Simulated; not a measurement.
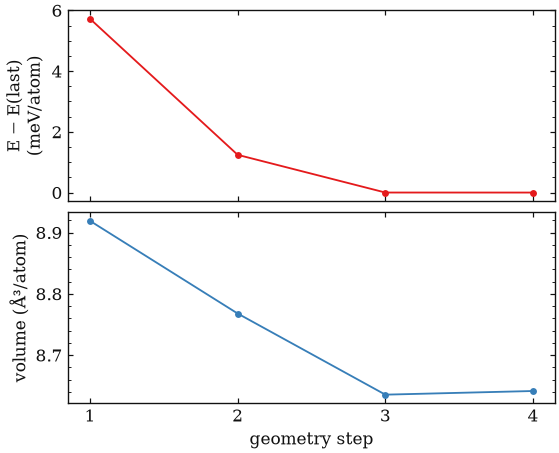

History of a geometry optimisation. The run: AlN (Pm-3m, 2 atoms in the cell), by the program, DFT, r2SCAN, plane waves, PAW; cutoff 500 eV, 8×8×8 k-mesh, Fermi–Dirac smearing of 0.02 eV. Atoms and cell relax. A closing SCF on a freshly chosen basis isn't drawn.

The optimisation met its thresholds at geometry 4, counting the start as the first. The energy fell by about 5.7 meV/atom from the first step to the last. All forces vanish by symmetry, so only the cell moves. The volume shrinks from 8.92 to 8.64 Å³ per atom (−3.1 %).

The r2SCAN relaxation behind this (2 atoms in its input) took 5.5 s on 2 threads (processor not recorded). The program was a development build.
